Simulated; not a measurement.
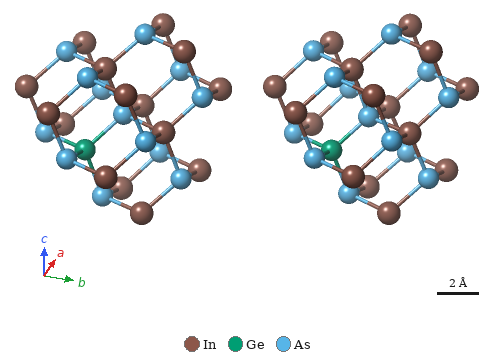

Two geometries of a defect cell of composition In$_{31}$GeAs$_{32}$ (cell charge +1), drawn at one scale. One is the start of a relaxation, the other its converged end. The picture is a ball-and-stick view of the atoms within 5.8 Å of the atom that moves most (axes of the cell of the calculation (origin shifted)), seen from a free direction.

All numbers below come from DFT, PBEsol, PAW, plane waves. Set-up: plane-wave cutoff 420 eV; k-point mesh 1 × 1 × 1; mesh shifted by (0.25, 0.25, 0.25); no spin polarisation; atoms relaxed in a fixed cell; force threshold 0.03 eV/Å; at most 80 steps.

Q: Which one is relaxed?

A: The right one is the relaxed one. An As atom moves most: 0.16 Å along [−2 −2 −3]. By element the largest moves are As 0.16 Å, In 0.09 Å, Ge 0.04 Å. The lattice vectors keep their values. Near-neighbour distances that change, for instance: As–Ge 2.659 → 2.495 Å, As–Ge 2.639 → 2.495 Å, As–Ge 2.619 → 2.495 Å, As–In 2.708 → 2.630 Å. Among the angles between lasting bonds that change: As–In–As 107.3° → 110.6°, In–As–In 110.1° → 107.2°, As–In–As 111.6° → 108.8°. The energy falls by 0.626 eV per cell of the calculation in 3 geometry steps. Largest force component: 0.71 eV/Å at the start, 0.012 eV/Å at the end. The run took 8.2 s on 1 × NVIDIA GB300 Max-Q with 8 threads of Arm Neoverse-V2, peak memory 2.5 GiB.

Limits of the set-up: the cell is charged, on a uniform background, and energies carry no finite-size correction.
